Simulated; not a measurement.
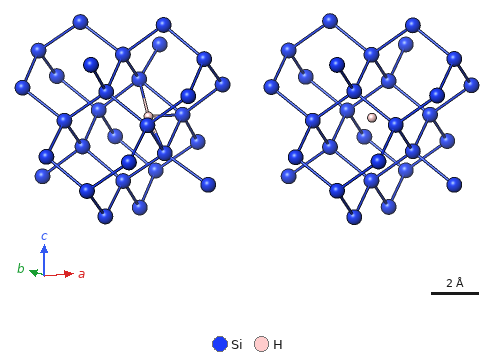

Two geometries of a defect cell of composition Si16H (cell charge +1), drawn at one scale. One is the start of a relaxation, the other its converged end. The picture is a ball-and-stick view of the atoms within 5.0 Å of the atom that moves most (axes of the conventional cell (4 times the calculation's cell) (origin shifted)), seen slightly off an axis. Lengths and directions refer to the drawn axes.

These are results of an electronic-structure code, DFT PBE, scalar-relativistic, plane waves, PAW, not measurements. Set-up: plane-wave cutoff 420 eV; k-point mesh 2 × 2 × 2; occupations gaussian; smearing width 0.02 eV; no spin polarisation; atoms relaxed in a fixed cell; force threshold 0.03 eV/Å; at most 60 steps.

**Which of the two is the end point?**

The left one is the relaxed one. It is an interstitial H in diamond Si. The run was meant to prepare an end point of a later path (interstitial hop) calculation, from a guessed geometry; whether the relaxed structure still is that end point isn't judged here. Over 11 accepted moves (13 points after the start) the energy falls by 0.774 eV per cell of the calculation. The largest force component goes from 0.3 to 0.0088 eV/Å. The line search rejected the trial step at point 7 of the run, counted from 0. 1 step only repeated the SCF at the same geometry. The atom that moves furthest is the H atom (1.08 Å along +a). By element the largest moves are H 1.08 Å, Si 0.14 Å. The lattice vectors keep their values. Near-neighbour distances that change, for instance: H–Si 2.687 → 1.579 Å, H–Si 2.335 → 2.035 Å, Si–Si 2.351 → 2.473 Å, Si–Si 2.351 → 2.335 Å. New near contacts form: H–Si (2.69 → 1.58 Å). Among the angles between lasting bonds that change: Si–Si–Si 109.5° → 114.3°, Si–Si–Si 109.5° → 105.8°, Si–Si–Si 109.5° → 113.1°. Cost: 58 s on 1 thread of Intel(R) Xeon(R) Platinum 8259CL CPU @ 2.50GHz (Skylake/Cascade Lake), with other jobs on the host, peak memory 0.58 GiB.

Limits of the set-up: the k-point mesh may be coarse for a cell with partly filled bands; the periodic images lie only 7.7 Å apart, so the values are limited by the cell's size; the cell is charged, on a uniform background, and energies carry no finite-size correction.
